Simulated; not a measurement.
Band-structure calculation of ZrC4

- system: ZrC4 (Pm-3m, 5 atoms in the cell)
- method: DFT PBE, scalar-relativistic, plane waves, PAW, no spin polarisation

The structure was made by a generator, so it may or may not be a known phase.

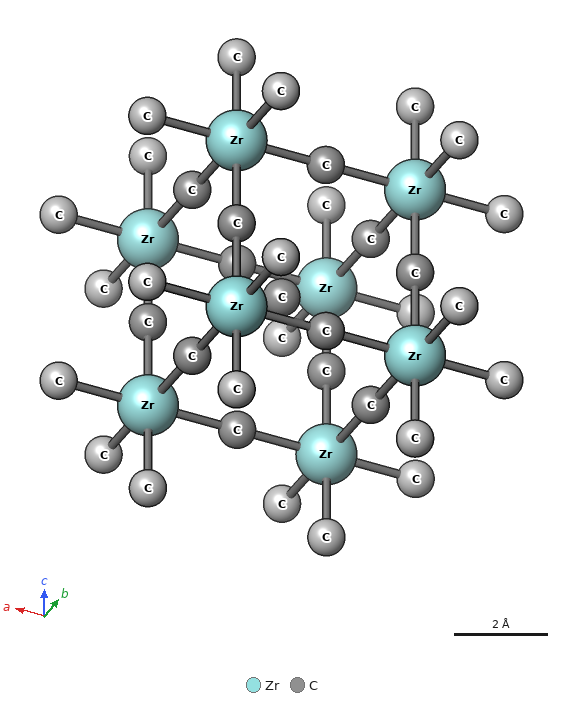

The structure as given in the input (ball-and-stick view of the cell of the calculation, seen at an oblique angle; neighbours outside the cell are drawn fainter). An atom can appear more than once, as a periodic image.

## Input
```yaml
crystal:
  lattice:
    - [4.3203383976, 0.0, 0.0]
    - [0.0, 4.3203383976, 0.0]
    - [0.0, 0.0, 4.3203383976]
  atoms:
    - { symbol: Zr, position: [0.0, 0.0, 0.0] }
    - { symbol: C, position: [0.5, 0.0, 0.0] }
    - { symbol: C, position: [0.0, 0.5, 0.0] }
    - { symbol: C, position: [0.0, 0.0, 0.5] }
    - { symbol: C, position: [0.5, 0.5, 0.5] }
basis:
  ecutwfc: 420
kpoints:
  mp_grid: { grid: [10, 10, 10] }
  band_path:
    path:
      - [[0.0, 0.0, 0.0], [0.0, 0.5, 0.0], [0.5, 0.5, 0.0], [0.0, 0.0, 0.0], [0.5, 0.5, 0.5], [0.0, 0.5, 0.0]]
      - [[0.5, 0.5, 0.5], [0.5, 0.5, 0.0]]
    npoints: 14
hamiltonian:
  xc: pbe
scf:
  occupations: { method: gaussian, width: 0.1 }
  n_extra_bands: 12
output:
  forces: true
  stress: true
  eigenvalues: true
  populations: true
  dos: { projected: true, de: 0.02, nscf_kmesh: { grid: [12, 12, 12] } }
  bader: true
  write_density: true
  write_potential: true
  elf: true
  volumetric_format: npy
```

Hardware: 1 thread of Arm Neoverse V2, 24 GiB of memory available, shared host.

Run as:
```bash
dft run input.yaml --threads 1 --pin off --max-ram 2560MiB --backend cpu --events-out ev --progress --plain --runs-dir out
```

## The program's output
```
scf.n_extra_bands = 12 over 14 filled bands (N_el = 28.0): the run solves 26 bands
Engine: dft, aarch64-unknown-linux-gnu
Pseudopotentials: kind: paw
Pseudopotential: Zr, paw, valence charge 12, recommended cutoff 420 eV (normal), Zr.paw
Pseudopotential: C, paw, valence charge 4, recommended cutoff 420 eV (normal), C.paw
Functional definition: PBE
  parameter kappa = 0.804
  parameter beta = 0.06672455060314922
  exchange = pbe_x(kappa = kappa, mu = beta*pi^2/3)
  correlation = pbe_c(beta = beta)
Crystal: 5 atoms, lattice volume = 80.641 Å³
Basis set: ecut = 420 eV, 1575 PW (Γ), exchange–correlation on 60×60×60 points (8 copies of the dense FFT grid, shifted against one another)
Bands: 26, of which v1, the nominal top of the filled ones, is band 14 counted from 1 (13 counted from 0)
Symmetry: 48 space group operations
Space group: Pm-3m (ITA 221), of the structure as read, at distance tolerance 4.3e-5 Å
k-points: 56 of 1000
Non-local potential: Zr, projectors of the file, l = 0: 3, l = 1: 2, l = 2: 2, l = 3: 2
Non-local potential: C, projectors of the file, l = 0: 2, l = 1: 2, l = 2: 1
PAW form: soft (Blöchl's): semilocal exchange-correlation on the pseudo side does not see the compensation charge
PAW one-centre angular grid: Zr, 590 points (default); XC on 64 Gauss nodes
PAW one-centre angular grid: C, 110 points (default); XC on 64 Gauss nodes
Initial density: superposition of atomic densities (neutral atoms: chi_scale 0, normalization atom), corrected by the library's trained network
Initial wavefunctions: pseudopotential atomic-orbital guess
Functional: x = pbe(κ = 0.804, μ = 0.2195149727645171), c = pbe(β = 0.06672455060314922)
SCF iter   1: F=—  HF=-5169.510947 eV  |F-HF|=—  |Δ(HF+E_count)|=         —  Δρ=6.69e-3  dr2=6.05e-2  ethr=1.77e-3  ⟨swp⟩=5.2  Hψ=5793  notcnv=0  defer=41
preconditioner: auto → Kerker (q_TF=auto, 2.287 Å⁻¹)  [metal: Δε(μ)=0.029 eV  Ē_g=9.119 eV  σ=0.100 eV  W_gap=0.16  n_scr=18 (ndim 8)  ℏωp=18.5 eV  f_vac=0.000  D(μ)=4.09/eV (n_scr^D=32)]
SCF iter   2: F=—  HF=-5169.507946 eV  |F-HF|=—  |Δ(HF+E_count)|=   3.00e-3  Δρ=3.78e-3  dr2=1.88e-2  ethr=2.16e-4  ⟨swp⟩=1.0  Hψ=1904  notcnv=0  defer=66
SCF iter   3: F=—  HF=-5169.506384 eV  |F-HF|=—  |Δ(HF+E_count)|=   1.56e-3  Δρ=3.80e-4  dr2=1.62e-4  ethr=6.71e-5  ⟨swp⟩=1.4  Hψ=1390  notcnv=0  defer=66
SCF iter   4: F=—  HF=-5169.506411 eV  |F-HF|=—  |Δ(HF+E_count)|=   2.64e-5  Δρ=1.53e-4  dr2=2.23e-5  ethr=5.78e-7  ⟨swp⟩=2.2  Hψ=1732  notcnv=0  defer=66
SCF iter   5: F=—  HF=-5169.506627 eV  |F-HF|=—  |Δ(HF+E_count)|=   2.16e-4  Δρ=2.28e-5  dr2=2.92e-7  ethr=7.98e-8  ⟨swp⟩=2.4  Hψ=1869  notcnv=0  defer=66
SCF iter   6: F=-5169.506627 eV  HF=-5169.506627 eV  |F-HF|=1.44e-8  |Δ(HF+E_count)|=   1.44e-7  Δρ=5.41e-6  dr2=1.67e-8  ethr=3.57e-10  ⟨swp⟩=13.0  Hψ=8733  notcnv=0
SCF 1 converged in 6 iterations: F = -5169.506627 eV  dr2 = 1.67e-8
  greatest PAW one-centre occupation: 0.996 electrons in one spin orbital (limit 2), on the Zr atom at site 0 (counted from 0), in its partial waves of l = 0
```

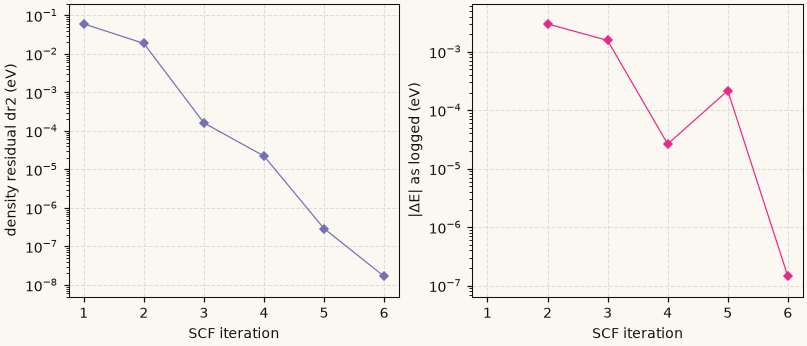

Convergence of the self-consistent field: density residual dr2 and size of the energy change against the SCF iteration. The residual falls at every step.

```
NSCF: frozen V_eff on 86 k-points
NSCF: frozen V_eff on 84 k-points
SCF converged after 6 iterations
Free energy (F): -5169.506627 eV
Harris-Foulkes:  -5169.506627 eV  (|F-HF|=1.44e-8)
Internal energy: -5169.484623 eV  (E = F + TS)
E sigma→0 (E₀):  -5169.495625 eV
Entropy (-TS):   -0.022004 eV (-4.401 meV/atom)
Fermi energy:    4.842464 eV
--- Per-component energies (eV) ---
  E_band       = -198.938442
  E_kinetic    = 639.856393
  E_local      = -1425.942417  (includes V_loc(G=0)·N_el)
  E_nonlocal   = 193.761042
  E_hartree    = 450.368516
  E_xc         = -339.551895
  E_vxc        = -409.541596  (∫ρ·V_xc dr)
  E_paw        = -3343.754075  (= ΣΔE_a)
  E_vpaw       = -97.810024  (= ΣTr[D̂ρ^β])
  E_aug_tail   = 0.000031  (compensation charges beyond the density's cutoff)
  E_ewald      = -1344.222217
  E_smearing   = -0.022004  (= −TS)
  E_closure    = -0.000000  (closes the sum)
  Σ components = -5169.506627   (vs F -5169.506627, Δ=0.00e0)
--- Forces (eV/Å), atoms counted from 1 ---
  atom   1  Zr    -0.00000000     0.00000000     0.00000000
  atom   2  C      0.00000000    -0.00000000    -0.00000000
  atom   3  C      0.00000000    -0.00000000    -0.00000000
  atom   4  C      0.00000000     0.00000000    -0.00000000
  atom   5  C      0.00000000     0.00000000    -0.00000000
  max |Σ_I F_I| component: 1.04e-29 eV/Å
--- Stress (GPa, compression-positive) ---
        0.007775       0.000000      -0.000000
        0.000000       0.007775       0.000000
       -0.000000       0.000000       0.007775
  P = ⅓ Tr σ = 0.0078 GPa (0.078 kbar)
--- Band table (eV; the first three rows and the last of 56) ---
  k-point 0: bands = ["-42.1625", "-20.4643", "-20.4643", "-20.4643", "-5.9654", "-3.9635", "-3.9635", "-2.8031", "3.0856", "3.0856", "3.0856", "5.7312", "5.7312", "5.7312", "5.9203", "5.9203", "5.9203", "7.1181", "7.1181", "7.1181", "7.7361", "7.7361", "7.7361", "12.4856", "12.4856", "14.7360"]
  k-point 1: bands = ["-42.1624", "-20.4697", "-20.4639", "-20.4639", "-5.9003", "-3.9580", "-3.9256", "-2.8392", "3.0966", "3.0966", "3.1132", "5.5233", "5.5233", "5.6429", "5.6742", "5.9059", "5.9059", "6.9097", "6.9838", "6.9838", "7.7456", "8.1789", "8.1789", "12.5052", "12.8838", "14.8832"]
  k-point 2: bands = ["-42.1623", "-20.4839", "-20.4627", "-20.4627", "-5.7157", "-3.9435", "-3.8736", "-2.8772", "3.1147", "3.1218", "3.1218", "5.0028", "5.1228", "5.1228", "5.5302", "5.8982", "5.8982", "6.4961", "6.8025", "6.8025", "7.7706", "9.0222", "9.0222", "12.5478", "13.7469", "15.2841"]
  k-point 55: bands = ["-42.1606", "-20.5095", "-20.5095", "-20.5095", "-3.6436", "-2.8851", "-2.8851", "-2.8851", "1.2483", "1.2483", "1.2483", "2.0331", "2.0331", "2.0638", "6.1084", "6.1084", "6.1084", "7.1417", "7.1417", "7.1417", "12.1518", "12.1518", "12.1518", "16.0888", "16.0888", "16.0888"]
--- Löwdin populations: 5 sites ---
  site symbol       q [e]
     0     Zr     11.3190
     1      C      4.2248
     2      C      4.2248
     3      C      4.2248
     4      C      3.9462
  spilling = 0.002153 (of n_electrons = 28.000000)
--- Bader charges: 5 sites ---
  site symbol  charge [e]  shift [e]
     0     Zr      1.8887     0.0004
     1      C     -0.6467     0.0001
     2      C     -0.6467     0.0001
     3      C     -0.6467     0.0001
     4      C      0.0513     0.0000
  estimated error of the sums over rays = 6.3e-4 e
```

## File populations.tsv
```
# site	symbol	l	j	q
# orbitals = lowdin
# n_electrons = 28.000000
# spilling = 0.002153
0	Zr	0_4S	-	1.927980
0	Zr	0_5S	-	0.508664
0	Zr	1_4P	-	5.909389
0	Zr	2_4D	-	2.972934
1	C	0_2S	-	1.640693
1	C	1_2P	-	2.584150
2	C	0_2S	-	1.640693
2	C	1_2P	-	2.584150
3	C	0_2S	-	1.640693
3	C	1_2P	-	2.584150
4	C	0_2S	-	1.966952
4	C	1_2P	-	1.979273
```

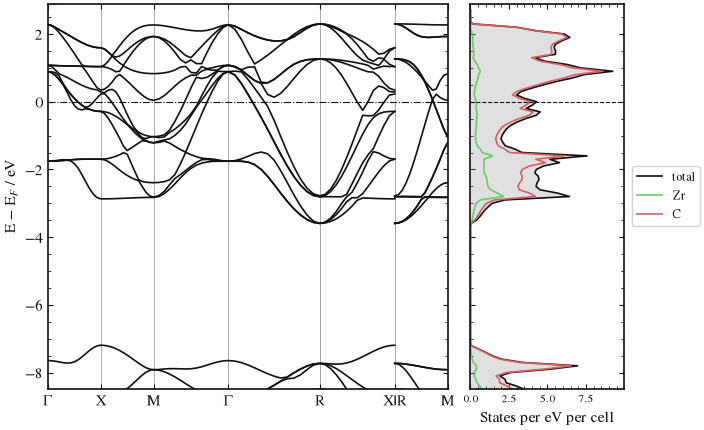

Band structure along Γ–X–M–Γ–R–X|R–M and density of states (projected on Löwdin-orthogonalised atomic shells), with energies from the Fermi level. Bands cross the Fermi level: a metal at this level of theory.

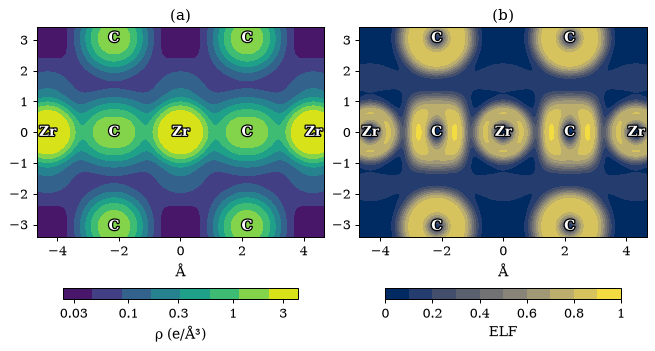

(a) valence charge density (pseudo); (b) ELF on the (110) plane of the conventional cell. The section cuts through Zr and C sites. Zr–C (2.16 Å): the density is about 0.69 e/Å³ at the midpoint; the ELF peaks at about 0.90 in the valence shell of C, 0.6 Å from its nucleus, and drops to about 0.30 between the two atoms. Away from the nuclei the density in this plane falls to 0.02 e/Å³ at its lowest. The strong features right at Zr lie inside the PAW spheres (semicore, d or f shells) and say nothing about bonding. The plotted fields are those of the smooth pseudo-waves, so they aren't physical inside the PAW spheres.

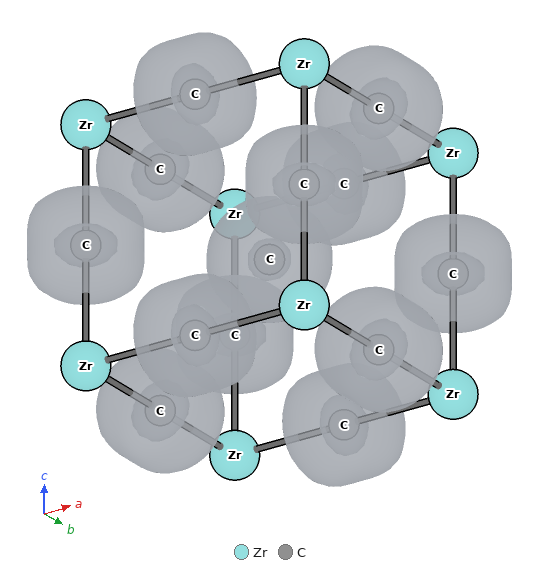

Isosurface of the electron localisation function at 0.65 (grey), seen at an oblique angle. Core shells and regions of very low density are left out. Sticks mark near contacts. The outline is the cell set on symmetry axes. Along the contacts the grid gives the following. Zr–C (2.16 Å): the ELF peaks at about 0.90 in the valence shell of C, 0.6 Å from its nucleus, and drops to about 0.30 between the two atoms.

## Results in brief

| quantity | value |
| --- | --- |
| outcome | converged |
| space group (tolerance 0.01 Å) | Pm-3m (221) |
| electrons treated | 28 |
| free energy | −5169.5066 eV |
| Fermi energy | 4.842 eV |
| gap on the k-point mesh | none (metallic) |
| pressure | 0.01 GPa |
| largest force (length of the vector) | under 0.001 eV/Å |
| wall time | 50 s |
| peak memory | 0.4 GiB |
